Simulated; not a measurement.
# AgBr: a failed or faulty run and its cure

System: AgBr (Fm-3m, 2 atoms in the cell).
Method of run 1: DFT, PBE, plane waves, PAW, no spin polarisation.

The structure is a generated one, with these elements put on the sites of a known structure type; it need not be a known phase. Some settings of this run were made unusual or wrong on purpose. Text and figures count atoms from 1; the logs count them from 0 in places.

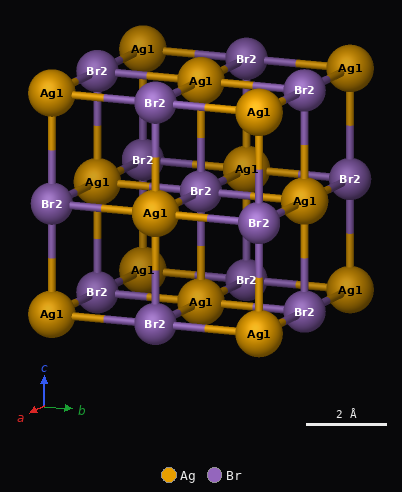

Figure 1. The structure as given in the input (ball-and-stick view of the cell 4 times as large as that of the calculation, set on its symmetry axes, seen slightly off an axis; atoms are numbered from 1 in the order of the input).

Input, run 1:
```yaml
crystal:
  lattice:
    - [0.0, 2.847029, 2.847029]
    - [2.847029, 0.0, 2.847029]
    - [2.847029, 2.847029, 0.0]
  atoms:
    - { symbol: Ag, position: [0.0, 0.0, 0.0] }
    - { symbol: Br, position: [0.5, 0.5, 0.5] }
  symmetry: { tolerance: 0.0003 }
kpoints:
  mp_grid: { grid: [6, 6, 6], shift: [0, 0, 0] }
magnetization:
  spin_polarized: false
scf:
  occupations: { method: methfessel_paxton, width: 5.0 }
  max_iter: 50
hamiltonian:
  pseudopotentials: { kind: paw }
  xc: pbe
basis:
  ecutwfc: 420
output:
  forces: true
  stress: true
  eigenvalues: true
```

Command:
```bash
dft run input.yaml --threads 1 --pin off --max-ram 2560MiB --backend cpu --events-out ev --progress --plain --runs-dir out
```

Hardware: 1 thread of Arm Neoverse N1, 54 GiB of memory available, shared host.

Output, shortened to warnings, some set-up lines, iterations and results (run 1):
```
Basis set: ecut = 420 eV, 893 PW (Γ), exchange–correlation on 54×54×54 points (8 copies of the dense FFT grid, shifted against one another)
Symmetry: 48 space group operations
k-points: 16 of 216
Initial density: superposition of atomic densities (neutral atoms: chi_scale 0, normalization atom), corrected by the library's trained network
[...]
SCF iter   1: F=—  HF=-10372.053973 eV  |F-HF|=—  |Δ(HF+E_count)|=         —  Δρ=1.31e-2  dr2=6.35e-2  ethr=1.77e-3  ⟨swp⟩=5.4  Hψ=2425  notcnv=0
SCF iter   2: F=—  HF=-10372.053609 eV  |F-HF|=—  |Δ(HF+E_count)|=   3.64e-4  S|Δr|=    0.00e0  Δρ=1.21e-2  dr2=5.22e-2  ethr=2.44e-4  ⟨swp⟩=2.0  Hψ=876  notcnv=0
SCF iter   3: F=—  HF=-10372.039862 eV  |F-HF|=—  |Δ(HF+E_count)|=   1.37e-2  S|Δr|=    0.00e0  Δρ=1.01e-3  dr2=3.66e-4  ethr=2.01e-4  ⟨swp⟩=2.7  Hψ=751  notcnv=0
SCF iter   4: F=—  HF=-10372.039876 eV  |F-HF|=—  |Δ(HF+E_count)|=   1.34e-5  S|Δr|=    0.00e0  Δρ=7.16e-5  dr2=1.80e-6  ethr=1.41e-6  ⟨swp⟩=2.2  Hψ=793  notcnv=0
SCF iter   5: F=—  HF=-10372.039894 eV  |F-HF|=—  |Δ(HF+E_count)|=   1.86e-5  S|Δr|=    0.00e0  Δρ=8.31e-6  dr2=3.85e-8  ethr=3.85e-10  ⟨swp⟩=8.8  Hψ=2863  notcnv=0
SCF iter   6: F=-10372.039894 eV  HF=-10372.039894 eV  |F-HF|=1.60e-10  |Δ(HF+E_count)|=   1.59e-9  S|Δr|=    0.00e0  Δρ=1.38e-6  dr2=1.11e-9  ethr=1.48e-10  ⟨swp⟩=2.0  …
SCF 1 converged in 6 iterations: F = -10372.039894 eV  dr2 = 1.11e-9
SCF converged after 6 iterations
Stability not checked: this state was not tested for a lower state beside it, because cold or Methfessel-Paxton smearing, or corrected tetrahedra, fill the levels in a way that the test cannot read (fill_not_monotonic; see scf.lower_state_search)
Free energy (F): -10372.039894 eV
Harris-Foulkes:  -10372.039894 eV  (|F-HF|=1.60e-10)
Internal energy: -10375.162837 eV  (E = F + TS)
E sigma→0 (E₀):  -10372.820630 eV
Entropy (-TS):   3.122942 eV (1561.471 meV/atom)
Fermi energy:    10.115127 eV
Step filling:    the computed levels leave a gap of 0.7781 eV = 0.2 smearing widths at the electron count; against every level under it full and every level over it empty, smearing changes F+E_penalty+E_count by +2297.681 meV and its σ→0 estimate by +1516.946 meV
--- Per-component energies (eV) ---
  E_band       = -358.936602
  E_kinetic    = 660.078958
  E_local      = -3282.782587  (includes V_loc(G=0)·N_el)
  E_nonlocal   = 152.585094
  E_hartree    = 1437.151371
  E_xc         = -447.900471
  E_vxc        = -336.593326  (∫ρ·V_xc dr)
  E_paw        = -6150.876919  (= ΣΔE_a)
  E_vpaw       = -426.529845  (= ΣTr[D̂ρ^β])
  E_aug_tail   = 0.000324  (compensation charges beyond the density's cutoff)
  E_ewald      = -2743.418607
  E_smearing   = 3.122942  (= −TS)
  E_closure    = 0.000000  (closes the sum)
  Σ components = -10372.039894   (vs F -10372.039894, Δ=0.00e0)
--- Forces (eV/Å), atoms counted from 1 ---
  atom   1  Ag    -0.00000000     0.00000000     0.00000000
  atom   2  Br     0.00000000     0.00000000    -0.00000000
  max |Σ_I F_I| component: 4.60e-31 eV/Å
--- Stress (GPa, compression-positive) ---
        0.986024      -0.000000       0.000000
       -0.000000       0.986024       0.000000
        0.000000      -0.000000       0.986024
  P = ⅓ Tr σ = 0.9860 GPa (9.860 kbar)
```

> Diagnose this run and give a change of the input that cures it.

The input was spoiled on purpose: a smearing of electronvolts (`scf.occupations`). So wide a smearing fills empty bands and washes out gaps and moments. The run converged all the same; its numbers are those of the faulty input and shouldn't be used.

A run of the same system that converges differs from this input as follows (lines with − go, lines with + come):
```diff
-  occupations: { method: methfessel_paxton, width: 5.0 }
-  max_iter: 50
+  occupations: { method: fermi_dirac, width: 0.0583 }
```

Output, shortened to warnings, some set-up lines, iterations and results (run 2):
```
Basis set: ecut = 420 eV, 893 PW (Γ), exchange–correlation on 54×54×54 points (8 copies of the dense FFT grid, shifted against one another)
Symmetry: 48 space group operations
k-points: 16 of 216
Initial density: superposition of atomic densities (neutral atoms: chi_scale 0, normalization atom), corrected by the library's trained network
[...]
SCF iter   1: F=—  HF=-10374.324794 eV  |F-HF|=—  |Δ(HF+E_count)|=         —  Δρ=4.05e-4  dr2=3.88e-5  ethr=1.77e-3  ⟨swp⟩=5.3  Hψ=1308  notcnv=0
SCF iter   2: F=—  HF=-10374.326468 eV  |F-HF|=—  |Δ(HF+E_count)|=   1.67e-3  Δρ=2.37e-4  dr2=1.23e-5  ethr=1.49e-7  ⟨swp⟩=4.3  Hψ=840  notcnv=0
SCF iter   3: F=—  HF=-10374.326498 eV  |F-HF|=—  |Δ(HF+E_count)|=   3.05e-5  Δρ=1.88e-4  dr2=1.44e-5  ethr=4.72e-8  ⟨swp⟩=2.0  Hψ=481  notcnv=0
SCF iter   4: F=—  HF=-10374.326494 eV  |F-HF|=—  |Δ(HF+E_count)|=   3.90e-6  Δρ=4.23e-5  dr2=3.87e-7  ethr=4.72e-8  ⟨swp⟩=2.2  Hψ=397  notcnv=0
SCF iter   5: F=—  HF=-10374.326496 eV  |F-HF|=—  |Δ(HF+E_count)|=   1.08e-6  Δρ=1.69e-5  dr2=1.10e-7  ethr=1.49e-9  ⟨swp⟩=2.0  Hψ=465  notcnv=0
SCF iter   6: F=-10374.326496 eV  HF=-10374.326496 eV  |F-HF|=1.93e-9  |Δ(HF+E_count)|=   6.16e-8  Δρ=3.20e-6  dr2=3.69e-9  ethr=3.85e-10  ⟨swp⟩=5.1  Hψ=1157  notcnv=0
SCF 1 converged in 6 iterations: F = -10374.326496 eV  dr2 = 3.69e-9
SCF converged after 6 iterations
Free energy (F): -10374.326496 eV
Harris-Foulkes:  -10374.326496 eV  (|F-HF|=1.93e-9)
Internal energy: -10374.326404 eV  (E = F + TS)
E sigma→0 (E₀):  -10374.326450 eV
Entropy (-TS):   -0.000092 eV (-0.046 meV/atom)
Fermi energy:    9.035816 eV
--- Per-component energies (eV) ---
  E_band       = -353.458013
  E_kinetic    = 662.206472
  E_local      = -3289.324229  (includes V_loc(G=0)·N_el)
  E_nonlocal   = 153.887999
  E_hartree    = 1442.179077
  E_xc         = -447.833448
  E_vxc        = -336.461739  (∫ρ·V_xc dr)
  E_paw        = -6152.023993  (= ΣΔE_a)
  E_vpaw       = -428.128759  (= ΣTr[D̂ρ^β])
  E_aug_tail   = 0.000326  (compensation charges beyond the density's cutoff)
  E_ewald      = -2743.418607
  E_smearing   = -0.000092  (= −TS)
  E_closure    = -0.000000  (closes the sum)
  Σ components = -10374.326496   (vs F -10374.326496, Δ=0.00e0)
--- Forces (eV/Å), atoms counted from 1 ---
  atom   1  Ag    -0.00000000     0.00000000    -0.00000000
  atom   2  Br     0.00000000     0.00000000     0.00000000
  max |Σ_I F_I| component: 2.17e-30 eV/Å
--- Stress (GPa, compression-positive) ---
        3.655764       0.000000      -0.000000
        0.000000       3.655764      -0.000000
       -0.000000      -0.000000       3.655764
  P = ⅓ Tr σ = 3.6558 GPa (36.558 kbar)
```

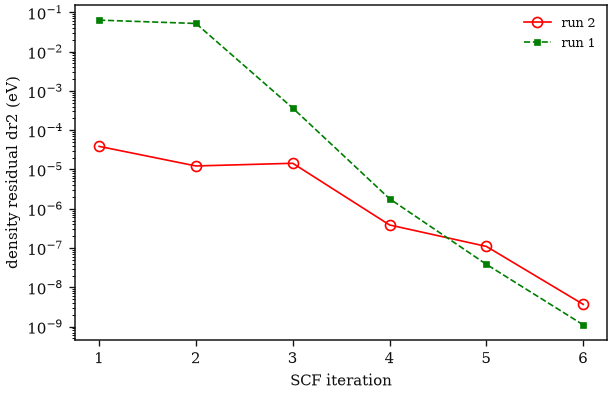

Figure 2. Convergence of the two runs: density residual dr2 against the SCF iteration. Run 2 takes 6 iterations in all, and run 1 takes 6.

The two runs side by side:

| quantity | run 1 | run 2 |
| --- | --- | --- |
| outcome | converged | converged |
| free energy per atom (eV) | −5186.0199 | −5187.1632 |
| energy per atom, smearing taken to zero (eV) | −5186.4103 | −5187.1632 |
| pressure (GPa) | 0.99 | 3.66 |
| largest force (eV/Å) | 0.000 | 0.000 |
| SCF iterations | 6 | 6 |
| irreducible k-points | 16 | 16 |
| plane waves at Γ | 893 | 893 |
| wall time (shared host) | 2.7 s | 1.8 s |

The energy of run 2 (smearing taken to zero) is 752.9 meV per atom lower, which comes mainly from the change of smearing; a solver setting shouldn't move a converged energy. The pressure goes from 0.99 to 3.66 GPa. The number of SCF iterations is the same.
